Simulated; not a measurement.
The input:

```
crystal:
  lattice:
    - [0.0, 5.229103, 5.229103]
    - [5.229103, 0.0, 5.229103]
    - [5.229103, 5.229103, 0.0]
  atoms:
    - { symbol: Br, position: [0.74535, 0.25465, 0.25465] }
    - { symbol: Br, position: [0.25465, 0.74535, 0.25465] }
    - { symbol: Br, position: [0.25465, 0.74535, 0.74535] }
    - { symbol: Br, position: [0.74535, 0.25465, 0.74535] }
    - { symbol: Br, position: [0.25465, 0.25465, 0.74535] }
    - { symbol: Br, position: [0.74535, 0.74535, 0.25465] }
    - { symbol: Sn, position: [0.5, 0.5, 0.5] }
    - { symbol: K, position: [0.25, 0.25, 0.25] }
    - { symbol: K, position: [0.75, 0.75, 0.75] }
  symmetry: { tolerance: 0.0003 }
kpoints:
  mp_grid: { grid: [4, 4, 4], shift: [0, 0, 0] }
  band_path:
    path:
      - [0.0, 0.0, 0.0]
      - [0.5, 0.0, 0.5]
      - [0.625, 0.25, 0.625]
      - [0.375, 0.375, 0.75]
      - [0.0, 0.0, 0.0]
      - [0.5, 0.5, 0.5]
      - [0.5, 0.25, 0.75]
      - [0.5, 0.0, 0.5]
    npoints: 10
magnetization:
  spin_polarized: false
scf:
  occupations: { method: gaussian, width: 0.0217 }
  lower_state_search: "off"
  max_iter: 200
hamiltonian:
  pseudopotentials: { kind: paw }
  xc: pbe
basis:
  ecutwfc: 420
  fft_grid_basis: typed
output:
  forces: true
  stress: true
  eigenvalues: true
  bader: true
  populations: true
  elf: true
  write_potential: true
  volumetric_format: npy
  dos:
    e_range: [-12, 8]
    de: 0.05
    projected: { site_lists: { Br: [Br], K: [K], Sn: [Sn] } }
  write_density: true
checkpoint:
  read: saved_state
```

Run as:
```bash
dft run input.yaml --threads 1 --pin off --max-ram 2560MiB --backend cpu --events-out ev --progress --plain --runs-dir out
```

What Bader charges does it give?

The Bader charges are Sn +1.70 e, K +0.88 e and Br −0.58 e. Summed over the cell, K gives up most (1.8 e) and Br takes most (3.5 e).

The structure was built from a prototype or by substitution, so it need not be a known phase. The atoms aren't at rest in this cell (largest force 0.6 eV/Å), so the relaxed material can differ.

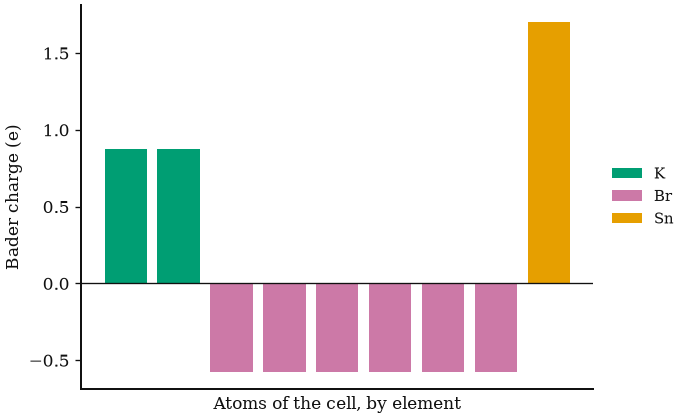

Bader charges of the atoms (positive: electrons lost).

Timing: the run behind this (9 atoms in its input) took 61 s (wall time) on one thread of Arm Neoverse V2. The host was shared, and the program was a development build.
